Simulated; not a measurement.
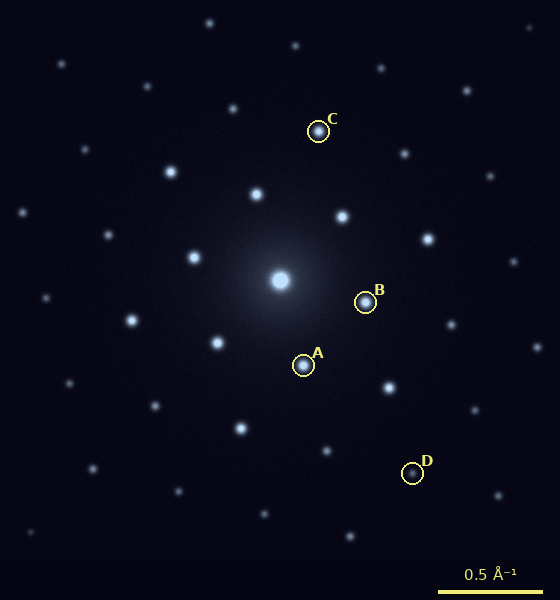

The pattern is a kinematic simulation for 80 kV electrons (no multiple scattering; isotropic B = 1 Å²). The zone axis points towards the electron source and the pattern is seen from the source side.

Crystal: Si, space group P6_3/mmc (No. 194), a = 2.701 Å, c = 4.554 Å (hexagonal axes). Structure: the geometry relaxed with the program, DFT, PBE, plane waves (420 eV) with PAW, scalar-relativistic; the starting structure was generated, so it need not be a known form of this composition.

Spot A is indexed -1 0 0 and spot B 0 -1 0.

Give hkl for C, D.

Answer. C = −2A + B = 2 -1 0 (d = 1.351 Å). D = 2A + B = -2 -1 0 (d = 0.884 Å).

Find the zone axis.

Answer. The cross product of A and B is parallel to [001]; every spot obeys hu + kv + lw = 0.

What are the spacings of A and B and the angle between them?

Answer. d(A) = 2.339 Å, d(B) = 2.339 Å, and the angle is 60.0°.

Timing: the PBE relaxation behind this (2 atoms in its input) took 18 s on one thread (processor not recorded). The program was a development build.
